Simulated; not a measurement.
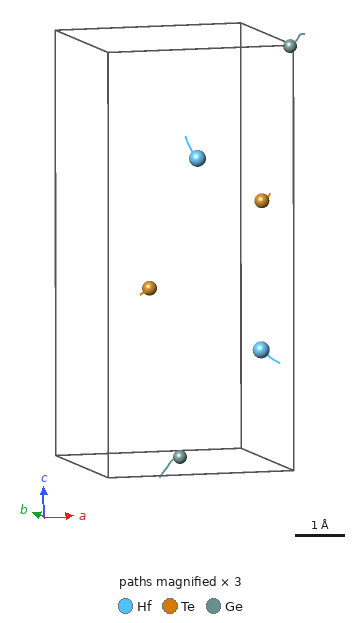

Molecular dynamics of a 6-atom cell of HfGeTe, 60 fs long. Lines trace each atom's path, in the colour of its element; spheres stand at the starting positions. The excursions are magnified 3 times. Seen slightly off an axis in the simulation cell.

Theory: DFT, PAW plane waves, PBE. Run with plane-wave cutoff 420 eV; k-point mesh 4 × 4 × 2; Fermi-Dirac smearing 0.1 eV; Langevin thermostat (NVT); set temperature 300 K; time step 3 fs.

The input:
```yaml
crystal:
  lattice:
    - [3.977287, 0.00278, 0.009065]
    - [0.00278, 3.965253, 0.005804]
    - [0.020232, 0.012952, 8.832676]
  atoms:
    - { symbol: Hf, position: [0.9656, 0.495634, 0.2584] }
    - { symbol: Hf, position: [0.485568, 0.012304, 0.742038] }
    - { symbol: Te, position: [0.971799, 0.502061, 0.608366] }
    - { symbol: Te, position: [0.505987, 0.996418, 0.38504] }
    - { symbol: Ge, position: [0.985635, 0.012657, 0.997473] }
    - { symbol: Ge, position: [0.527551, 0.496527, 0.013895] }
kpoints:
  mp_grid: { grid: [4, 4, 2] }
magnetization:
  spin_polarized: false
scf:
  occupations: { method: fermi_dirac, width: 0.1 }
hamiltonian:
  pseudopotentials: { kind: paw }
  xc: pbe
basis:
  ecutwfc: 420
md:
  timestep: 3.0
  n_steps: 20
  ensemble: nvt_langevin
  temperature: 300.0
  initial_velocities: maxwell_boltzmann
  seed: 892397
```

Run as
```bash
dft run input.yaml --threads 2 --pin off --max-ram 2560MiB --backend cpu --events-out ev --progress --plain --runs-dir out
```

> How do the atoms move?

Root-mean-square distances from the starting positions over the second half, with the common drift of all atoms taken out: Ge 0.15 Å, Hf 0.14 Å, Te 0.08 Å. The run lasts only 60 fs, too short to tell vibration from diffusion. Over the second half the temperature averages 456 K (spread ±34 K). That is above the set 300 K, because the structure releases potential energy faster than the thermostat removes it. The potential energy in the second half lies on average 39.1 meV per atom below the first frame.

Limits of the set-up: the k-point mesh may be coarse for a cell with partly filled bands.

The run took of the order of 5 core-minutes on a shared host.
